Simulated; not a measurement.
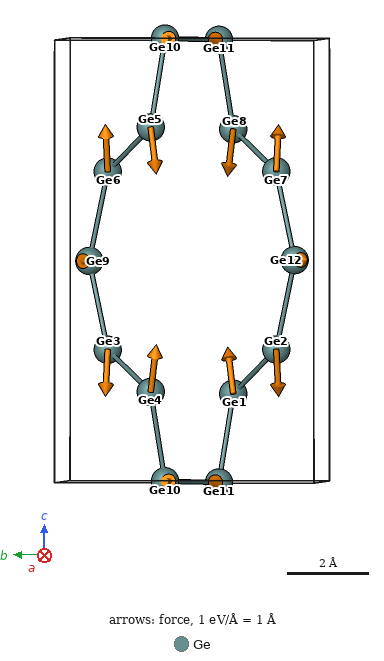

Starting geometry of crystalline Ge (a generated structure, set up in Pnnm) (coarse preliminary run) with the computed forces as orange arrows. Style: ball-and-stick. Shown: the cell of the calculation, from a free direction.

Method: DFT PBE, scalar-relativistic, plane waves, PAW. Set-up: plane-wave cutoff 420 eV; k-point mesh 4 × 4 × 2; occupations gaussian; smearing width 0.1 eV; no spin polarisation; cell and atoms relaxed; force threshold 0.04 eV/Å; at most 70 steps.

### Is this structure relaxed? If not, where do the atoms go?

It isn't relaxed: the largest force vector, on Ge atoms, is 1.26 eV/Å. The final displacements follow the starting forces only in part (cosine between the two patterns 0.73). After 5 accepted moves (7 points after the start) the energy has fallen by 185 meV per atom. Largest force component: 1.2 eV/Å at the start, 0.0089 eV/Å at the end. Pressure: 11.72 GPa at the start and 0.03 GPa at the end. At 2 points the geometry stayed and the basis and grid were re-selected for the new cell (energy shift of 2.6 meV per atom at most each time). The largest moves relative to the cell, 0.16 Å, are those of 8 atoms (Ge1, Ge2, Ge3, Ge4 and others). Ge6 goes along [−3 1 1]. The volume changes by +21.2 %, with a 3.894 → 4.064 Å (+4.4 %), b 6.472 → 7.168 Å (+10.8 %), c 10.991 → 11.525 Å (+4.9 %). Near-neighbour distances that change, for instance: Ge1–Ge11 2.307 → 2.539 Å, Ge1–Ge2 2.391 → 2.506 Å, Ge10–Ge11 2.499 → 2.553 Å, Ge10–Ge11 (another image) 2.467 → 2.512 Å. Bond angles that change, for instance: Ge6–Ge5–Ge8 93.0° → 101.6°, Ge6–Ge5–Ge10 108.3° → 103.6°, Ge2–Ge12–Ge7 147.0° → 143.4°. The space group stays Pnnm (No. 58). Cost: 4.9 min on 1 thread of Arm Neoverse V1, with other jobs on the host, peak memory 0.8 GiB.

Limits of the set-up: the k-point mesh may be coarse for a cell with partly filled bands.
